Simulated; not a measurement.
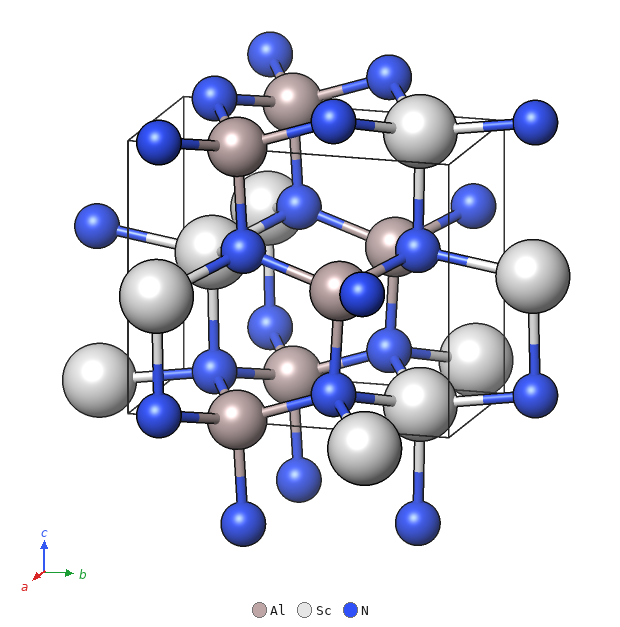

The structure above is drawn in ball-and-stick style and viewed slightly off an axis. The conventional unit cell is outlined; an atom on or near a face, edge or corner is repeated at each equivalent position. Bonds that leave the box are completed with the atoms at their other ends.

ScAlN2, space group Pmc2_1 (No. 26), a = 3.323 Å, b = 5.904 Å, c = 4.951 Å, α = 90.00°, β = 90.00°, γ = 90.00°. Provenance: a structure type filled with these elements by a generator (whether the compound takes this form wasn't checked). Earlier steps of the study may have refined or changed the cell and positions. The program was used for an electronic-structure calculation on it.

This one geometry was computed with an electronic-structure code (DFT, plane waves, PAW) at four levels of theory: r2SCAN, HSE06, PBE0 and PBE. It was relaxed beforehand with r2SCAN.

Q: Which level gives the highest pressure at this volume, and what does that say about its equilibrium volume?

A: Highest: PBE (2.9 GPa), which points to the largest equilibrium volume. Lowest, with the smallest volume: HSE06 (-0.7 GPa) and PBE0 (-0.7 GPa). Levels within 0.5 GPa of each other can't be told apart.

Q: How does the band gap change with the level of theory?

A: PBE: a gap of 2.97 eV, direct; r2SCAN: a gap of 3.42 eV, direct; HSE06: a gap of 4.23 eV, indirect; PBE0: a gap of 4.95 eV, indirect.

Q: Collect the results in a table.

A:
| level | cutoff (eV) | k-mesh of the run's cell | gap (eV) | pressure (GPa) |
| --- | --- | --- | --- | --- |
| r2SCAN | 500 | 8×4×6 | 3.42 | 0.0 |
| HSE06 | 420 | 4×4×4 | 4.23 | -0.7 |
| PBE0 | 420 | 4×4×4 | 4.95 | -0.7 |
| PBE | 420 | 8×4×6 | 2.97 | 2.9 |

Gaps are taken on the k-mesh or band path of each run.

Wall times with 8 atoms in the input: PBE band structure, 6.3 s; r2SCAN single point, 8.9 s; PBE0 single point, 75 s; HSE06 single point, 81 s. They ran on 4 threads of Intel Xeon Platinum 8488C (Sapphire Rapids). Launch command: `dft run input.yaml --threads 4 --pin off --max-ram 6451MiB --backend cpu --events-out ev --progress --plain --runs-dir out`. Each time covers all that its run computed. The hosts were shared, so the times are rough. The program was a development build.
